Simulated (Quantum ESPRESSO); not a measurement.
# Projected density-of-states run of TiO (part 3 of 3)

Continued. System: TiO (F-43m, 2 atoms in the cell). Method: Kohn-Sham DFT of a periodic cell, PBEsol, DFT+U, GBRV 1.5 PBEsol, spin-polarised (Quantum ESPRESSO 7.5); cutoff 612.26 eV, 3×3×3 k-mesh, Gaussian smearing of 0.05 eV, collinear spins. The structure was built on a prototype by a generator; it need not be a known phase.

Geometry of the input (Å; fractional positions):
```
0.0000  2.4693  2.4693
2.4693  0.0000  2.4693
2.4693  2.4693  0.0000
Ti 0.0000  0.0000  0.0000
O  0.2500  0.2500  0.2500
```

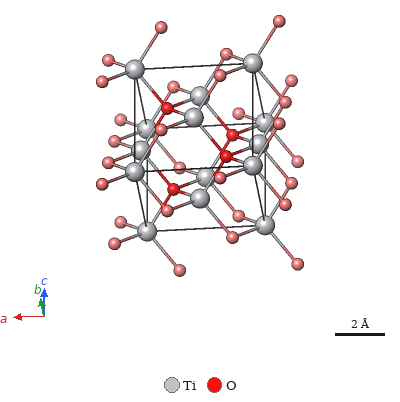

The structure as given in the input (ball-and-stick view of the cell 4 times as large as that of the calculation, set on its symmetry axes, seen at an oblique angle; neighbours outside the cell are drawn fainter).

Notes on the run: SCF correction compared to forces is large; negative rho. Points of doubt noted for this run: coarse mesh. The k-point mesh is coarse for a cell of this size, so the results may not be converged.

The Quantum ESPRESSO run behind this (2 atoms in its input) needed 38 s of wall time on one thread of Intel Xeon Platinum 8488C (Sapphire Rapids). The host was shared with other jobs.
